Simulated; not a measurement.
## Two runs on Li2TaO3

System: Li2TaO3 (P6/mmm, 6 atoms in the cell).
Method of run A: DFT PBE, scalar-relativistic, plane waves, PAW, no spin polarisation.

The structure was made by a generator, so it may or may not be a known phase. Text and figures count atoms from 1; the logs count them from 0 in places.

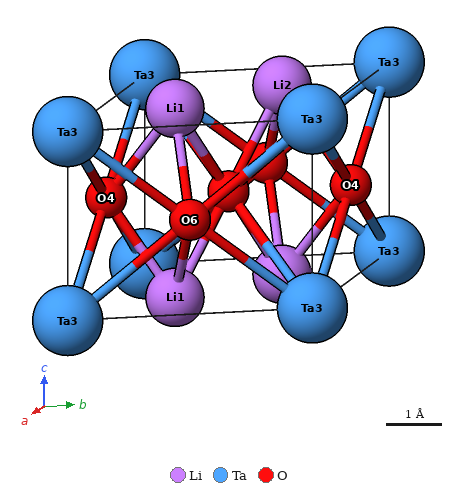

The structure as given in the input (ball-and-stick view of the cell of the calculation, seen slightly off an axis; atoms are numbered from 1 in the order of the input). An atom can appear more than once, as a periodic image.

**Input, run A**
```yaml
crystal:
  lattice:
    - [4.6320503, 0.0, 0.0]
    - [-2.31602515, 4.01147323, 0.0]
    - [0.0, 0.0, 3.60269349]
  atoms:
    - { symbol: Li, position: [0.66666667, 0.33333333, 0.0] }
    - { symbol: Li, position: [0.33333333, 0.66666667, 0.0] }
    - { symbol: Ta, position: [0.0, 0.0, 0.0] }
    - { symbol: O, position: [0.5, 0.0, 0.5] }
    - { symbol: O, position: [0.5, 0.5, 0.5] }
    - { symbol: O, position: [0.0, 0.5, 0.5] }
basis:
  ecutwfc: 420
kpoints:
  mp_grid: { grid: [6, 6, 6] }
hamiltonian:
  xc: pbe
scf:
  occupations: { method: gaussian, width: 0.1 }
  lower_state_search: "off"
output:
  forces: true
  stress: true
  eigenvalues: true
```

Launched with:
```bash
dft run input.yaml --threads 1 --pin off --max-ram 2560MiB --backend cpu --events-out ev --progress --plain --runs-dir out
```

Hardware: 1 thread of Intel Xeon @ 2.50GHz (Skylake/Cascade Lake), 189 GiB of memory available, shared host.

**Output, shortened to warnings, some set-up lines, iterations and results (run A)**
```
Basis set: ecut = 420 eV, 1327 PW (Γ), exchange–correlation on 64×64×50 points (8 copies of the dense FFT grid, shifted against one another)
Symmetry: 24 space group operations
k-points: 28 of 216
Initial density: superposition of atomic densities (neutral atoms: chi_scale 0, normalization atom), corrected by the library's trained network
[...]
SCF iter   1: F=—  HF=-12034.838151 eV  |F-HF|=—  |Δ(HF+E_count)|=         —  Δρ=4.54e-2  dr2=2.03e0  ethr=1.77e-3  ⟨swp⟩=5.9  Hψ=3176  notcnv=0
SCF iter   2: F=—  HF=-12034.751317 eV  |F-HF|=—  |Δ(HF+E_count)|=   8.68e-2  Δρ=8.05e-3  dr2=6.82e-2  ethr=1.77e-3  ⟨swp⟩=1.0  Hψ=924  notcnv=0
SCF iter   3: F=—  HF=-12034.748703 eV  |F-HF|=—  |Δ(HF+E_count)|=   2.61e-3  Δρ=4.67e-3  dr2=2.05e-2  ethr=1.84e-4  ⟨swp⟩=1.0  Hψ=686  notcnv=0
SCF iter   4: F=—  HF=-12034.747493 eV  |F-HF|=—  |Δ(HF+E_count)|=   1.21e-3  Δρ=4.87e-4  dr2=1.46e-4  ethr=5.54e-5  ⟨swp⟩=1.0  Hψ=686  notcnv=0
SCF iter   5: F=—  HF=-12034.747517 eV  |F-HF|=—  |Δ(HF+E_count)|=   2.30e-5  Δρ=1.36e-4  dr2=1.23e-5  ethr=3.96e-7  ⟨swp⟩=2.0  Hψ=875  notcnv=0
SCF iter   6: F=—  HF=-12034.747609 eV  |F-HF|=—  |Δ(HF+E_count)|=   9.29e-5  Δρ=2.25e-5  dr2=5.83e-7  ethr=3.33e-8  ⟨swp⟩=1.3  Hψ=792  notcnv=0
SCF iter   7: F=-12034.747609 eV  HF=-12034.747609 eV  |F-HF|=1.61e-8  |Δ(HF+E_count)|=   2.50e-8  Δρ=5.31e-6  dr2=3.55e-8  ethr=2.70e-10  ⟨swp⟩=6.2  Hψ=2514  notcnv=0
SCF 1 converged in 7 iterations: F = -12034.747609 eV  dr2 = 3.55e-8
SCF converged after 7 iterations
Free energy (F): -12034.747609 eV
Harris-Foulkes:  -12034.747609 eV  (|F-HF|=1.61e-8)
Internal energy: -12034.709208 eV  (E = F + TS)
E sigma→0 (E₀):  -12034.728409 eV
Entropy (-TS):   -0.038402 eV (-6.400 meV/atom)
Fermi energy:    8.466255 eV
--- Per-component energies (eV) ---
  E_band       = -385.452408
  E_kinetic    = 914.520892
  E_local      = -1807.983386  (includes V_loc(G=0)·N_el)
  E_nonlocal   = 91.622169
  E_hartree    = 579.347487
  E_xc         = -454.214361
  E_vxc        = -504.646318  (∫ρ·V_xc dr)
  E_paw        = -8906.679868  (= ΣΔE_a)
  E_vpaw       = -237.666991  (= ΣTr[D̂ρ^β])
  E_aug_tail   = 0.006985  (compensation charges beyond the density's cutoff)
  E_ewald      = -2451.329127
  E_smearing   = -0.038402  (= −TS)
  E_closure    = 0.000000  (closes the sum)
  Σ components = -12034.747609   (vs F -12034.747609, Δ=0.00e0)
--- Forces (eV/Å), atoms counted from 1 ---
  atom   1  Li    -0.00000000     0.00000000     0.00000000
  atom   2  Li    -0.00000000    -0.00000000    -0.00000000
  atom   3  Ta     0.00000000    -0.00000000     0.00000000
  atom   4  O      0.00000000     0.00000000     0.00000000
  atom   5  O      0.00000000    -0.00000000     0.00000000
  atom   6  O      0.00000000    -0.00000000     0.00000000
  max |Σ_I F_I| component: 1.85e-17 eV/Å
--- Stress (GPa, compression-positive) ---
        8.325256       0.000000       0.000000
        0.000000       8.325256       0.000000
        0.000000       0.000000     -56.055075
  P = ⅓ Tr σ = -13.1349 GPa (-131.349 kbar)
```

The input of run B differs as follows (lines with − go, lines with + come):
```diff
-    - { symbol: Ta, position: [0.0, 0.0, 0.0] }
+    - { symbol: Ta, position: [0.0, 0.0, 0.0], spin: 1.0 }
+  populations: true
+magnetization:
+  spin_polarized: true
```

How does run B compare with run A?

With the same functional and potentials, run B lies 54.9 meV per atom lower. The pressure goes from −13.13 to −9.97 GPa. With spin allowed, the absolute moment of the cell comes to 4.38 μB. Exchange favours parallel spins in the open shell, so the polarised state lies below the unpolarised one. The SCF takes 31 iterations against 7. On the same kind of shared host run B took about 5.4 times as long. The two runs start from different initial densities, which also moves the count.

**Output, shortened to warnings, some set-up lines, iterations and results (run B)**
```
Basis set: ecut = 420 eV, 1327 PW (Γ), exchange–correlation on 64×64×50 points (8 copies of the dense FFT grid, shifted against one another)
Symmetry: 24 space group operations
k-points: 28 of 216
Initial density: superposition of atomic densities (chi_scale 0.1, normalization cell, long waves kept (reshape's long-wave potential 0.01 eV rms))
[...]
SCF iter   1: F=—  HF=-12042.752934 eV  |F-HF|=—  |Δ(HF+E_count)|=         —  Δρ=1.46e-1 (↑1.35e-1 ↓1.46e-1)  dr2=9.28e1  dr2_m=1.38e-1  M=0.590 μB ∫|m|=0.658 μB  β_m=0.30  …
SCF iter   2: F=—  HF=-12036.807560 eV  |F-HF|=—  |Δ(HF+E_count)|=    5.95e0  Δρ=8.91e-2 (↑8.91e-2 ↓8.25e-2)  dr2=2.67e1  dr2_m=1.56e-1  M=0.271 μB ∫|m|=0.361 μB  β_m=0.30  …
SCF iter   3: F=—  HF=-12035.042969 eV  |F-HF|=—  |Δ(HF+E_count)|=    1.76e0  Δρ=2.75e-2 (↑2.74e-2 ↓2.75e-2)  dr2=2.53e0  dr2_m=4.07e-2  M=0.628 μB ∫|m|=0.686 μB  β_m=0.30  …
SCF iter   4: F=—  HF=-12035.024728 eV  |F-HF|=—  |Δ(HF+E_count)|=   1.82e-2  Δρ=3.22e-2 (↑3.22e-2 ↓3.10e-2)  dr2=3.78e0  dr2_m=2.63e-2  M=0.552 μB ∫|m|=0.637 μB  β_m=0.30  …
SCF iter   5: F=—  HF=-12034.790922 eV  |F-HF|=—  |Δ(HF+E_count)|=   2.34e-1  Δρ=1.03e-2 (↑1.03e-2 ↓8.56e-3)  dr2=2.61e-1  dr2_m=1.53e-2  M=0.722 μB ∫|m|=0.841 μB  β_m=1.00  …
[... 22 lines ...]
SCF iter  28: F=—  HF=-12035.076929 eV  |F-HF|=—  |Δ(HF+E_count)|=   1.00e-6  Δρ=4.10e-5 (↑1.16e-5 ↓4.10e-5)  dr2=2.04e-6  dr2_m=2.79e-7  M=0.544 μB ∫|m|=4.378 μB  β_m=0.87  …
SCF iter  29: F=—  HF=-12035.076931 eV  |F-HF|=—  |Δ(HF+E_count)|=   1.81e-6  Δρ=1.50e-5 (↑5.76e-6 ↓1.50e-5)  dr2=2.54e-7  dr2_m=4.32e-8  M=0.542 μB ∫|m|=4.377 μB  β_m=0.93  …
SCF iter  30: F=-12035.076931 eV  HF=-12035.076931 eV  |F-HF|=2.29e-9  |Δ(HF+E_count)|=   3.04e-7  Δρ=4.97e-6 (↑4.16e-6 ↓4.97e-6)  dr2=1.52e-8  dr2_m=1.02e-8  M=0.542 μB …
SCF iter  31: F=-12035.076931 eV  HF=-12035.076931 eV  |F-HF|=2.49e-10  |Δ(HF+E_count)|=   3.06e-8  Δρ=1.07e-6 (↑8.33e-7 ↓1.07e-6)  dr2=7.23e-10  dr2_m=4.13e-10  M=0.542 μB …
SCF 1 converged in 31 iterations: F = -12035.076931 eV  dr2 = 7.23e-10
SCF converged after 31 iterations
Magnetization: 0.5418 μB (18.7709 up, 18.2291 down)
Absolute magnetization: 4.3766 μB (∫|ρ↑−ρ↓|, with the PAW one-centre terms)
Spin contamination: 1.5821 ħ² per cell (⟨S²⟩ above its minimum at these occupations)
Per-site moments (μB) at R_I (Å): [(0.05260517362501248, 0.9254022579228945), (0.052605173625012554, 0.9254022579228945), (1.4086655614127335, 1.103155138443508), (-0.6237904513520169, 0.9254022579228945), (-0.6237904513520169, 0.9254022579228945), (-0.6237904513520169, 0.9254022579228945)]
Free energy (F): -12035.076931 eV
Harris-Foulkes:  -12035.076931 eV  (|F-HF|=2.49e-10)
Internal energy: -12035.065627 eV  (E = F + TS)
E sigma→0 (E₀):  -12035.071279 eV
Entropy (-TS):   -0.011304 eV (-1.884 meV/atom)
Fermi energy:    8.482469 eV
--- Per-component energies (eV) ---
  E_band       = -383.036079
  E_kinetic    = 917.766521
  E_local      = -1813.471983  (includes V_loc(G=0)·N_el)
  E_nonlocal   = 92.438428
  E_hartree    = 582.969620
  E_xc         = -455.599878
  E_vxc        = -506.508440  (∫ρ·V_xc dr)
  E_paw        = -8907.846245  (= ΣΔE_a)
  E_vpaw       = -239.206746  (= ΣTr[D̂ρ^β])
  E_aug_tail   = 0.007037  (compensation charges beyond the density's cutoff)
  E_ewald      = -2451.329127
  E_smearing   = -0.011304  (= −TS)
  E_closure    = -0.000000  (closes the sum)
  Σ components = -12035.076931   (vs F -12035.076931, Δ=0.00e0)
--- Forces (eV/Å), atoms counted from 1 ---
  atom   1  Li     0.00000000     0.00000000     0.00000000
  atom   2  Li     0.00000000    -0.00000000    -0.00000000
  atom   3  Ta    -0.00000000     0.00000000     0.00000000
  atom   4  O      0.00000000     0.00000000     0.00000000
  atom   5  O     -0.00000000     0.00000000     0.00000000
  atom   6  O      0.00000000     0.00000000     0.00000000
  max |Σ_I F_I| component: 4.63e-18 eV/Å
--- Stress (GPa, compression-positive) ---
       12.622629       0.000000       0.000000
       -0.000000      12.622629       0.000000
        0.000000       0.000000     -55.146538
  P = ⅓ Tr σ = -9.9671 GPa (-99.671 kbar)
--- Löwdin populations: 6 sites ---
  site symbol       q [e]    m [muB]
     0     Li      2.3376     0.0438
     1     Li      2.3376     0.0438
     2     Ta     12.1907     2.3266
     3      O      6.6243    -0.6476
     4      O      6.6243    -0.6476
     5      O      6.6243    -0.6476
  spilling = 0.007056 (of n_electrons = 37.000000)
```

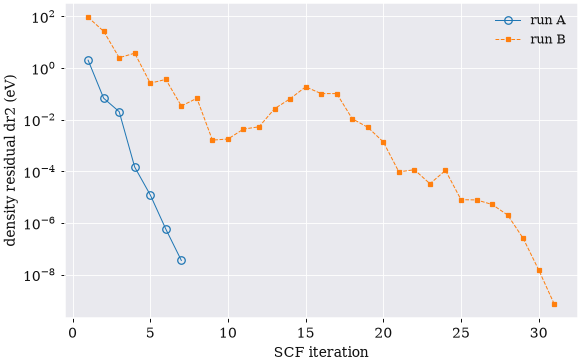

Convergence of the two runs: density residual dr2 against the SCF iteration. Run A takes 7 iterations in all, and run B takes 31.

**The two runs side by side**

| quantity | run A | run B |
| --- | --- | --- |
| outcome | converged | converged |
| free energy per atom (eV) | −2005.7913 | −2005.8462 |
| energy per atom, smearing taken to zero (eV) | −2005.7881 | −2005.8452 |
| gap on the mesh (eV) | 0.00 | 0.00 |
| pressure (GPa) | −13.13 | −9.97 |
| largest force (eV/Å) | 0.000 | 0.000 |
| SCF iterations | 7 | 31 |
| irreducible k-points | 28 | 28 |
| plane waves at Γ | 1327 | 1327 |
| net moment of the cell (μB) | – | 0.54 |
| absolute moment of the cell (μB) | – | 4.38 |
| wall time (shared host) | 5.9 s | 32 s |

For both runs: Spin–orbit coupling is left out, which matters for Ta. For run A: The cell holds an odd number of electrons but the run has no spin polarisation.
